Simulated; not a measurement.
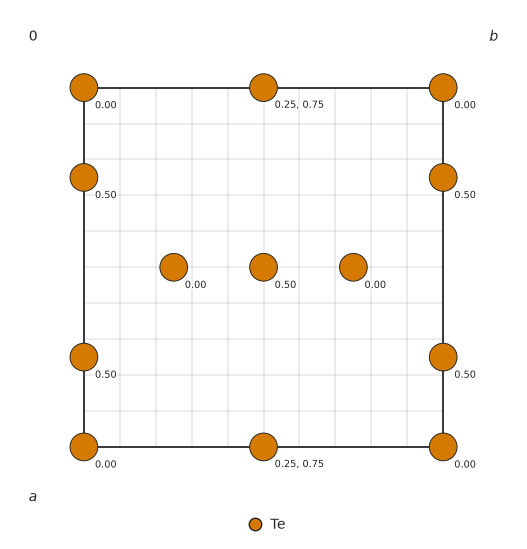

Plan of a unit cell projected along c (a down the page, b across); the numbers are heights as fractions of c, and atoms on the cell's edges are repeated. The grid marks tenths of a and b. Source: the end point of a relaxation with the program, DFT, PBEsol, plane waves (420 eV) with PAW, scalar-relativistic; the starting structure was generated, so it need not be a known form of this composition. Symmetry computed with spglib at a tolerance of 0.002 Å; standard conventional cell.

a = 6.044 Å, b = 6.044 Å, c = 6.044 Å, α = 90.00°, β = 90.00°, γ = 90.00°.

What does the cell contain?

8 Te: Te, Z = 8.

Which space group?

No. 223, Pm-3n, primitive cubic.

Give the fractional coordinates of all atoms, to two places.

| atom | x | y | z |
| --- | --- | --- | --- |
| Te | 0.00 | 0.00 | 0.00 |
| Te | 0.50 | 0.50 | 0.50 |
| Te | 0.25 | 0.00 | 0.50 |
| Te | 0.75 | 0.00 | 0.50 |
| Te | 0.50 | 0.25 | 0.00 |
| Te | 0.50 | 0.75 | 0.00 |
| Te | 0.00 | 0.50 | 0.25 |
| Te | 0.00 | 0.50 | 0.75 |

The PBEsol relaxation behind this (8 atoms in its input) took 12 s of wall time on 4 threads of Arm Neoverse V1, with a peak memory of 0.72 GiB. Command: `dft run input.yaml --threads 4 --pin off --max-ram 8192MiB --backend cpu --events-out ev --progress --plain --runs-dir out`. The host was shared, and the program was a development build.
